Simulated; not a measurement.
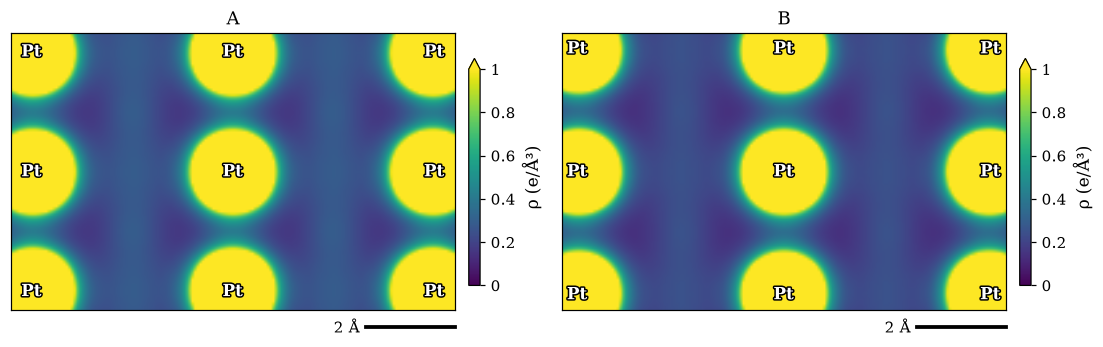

Pt. The valence charge density (pseudo) of two cells that differ in size, on the (100) plane of each (indices in the axes of the calculation cell), at one length scale and on one colour scale: B has 17.3 Å³ an atom and A 16.0.

The calculation used DFT, PBE, plane waves (420 eV) with PAW, scalar-relativistic.

The density is the valence pseudo-density of a PAW calculation; it isn't the true density close to the nuclei.

What changes from the larger cell to the smaller?

Answer. From the larger cell to the smaller, one Pt–Pt contact goes from 2.77 to 2.70 Å, and the density at its midpoint from 0.36 to 0.42 e/Å³; the pressure goes from −15 to 0.0 GPa.

Of two timed runs behind this (PBE equation of state; inputs of 3 atoms), the shorter took 20 s of wall time and the longer 23 s, on 2 threads of Arm Neoverse V1. The hosts were shared, so the times are rough. The program was a development build.
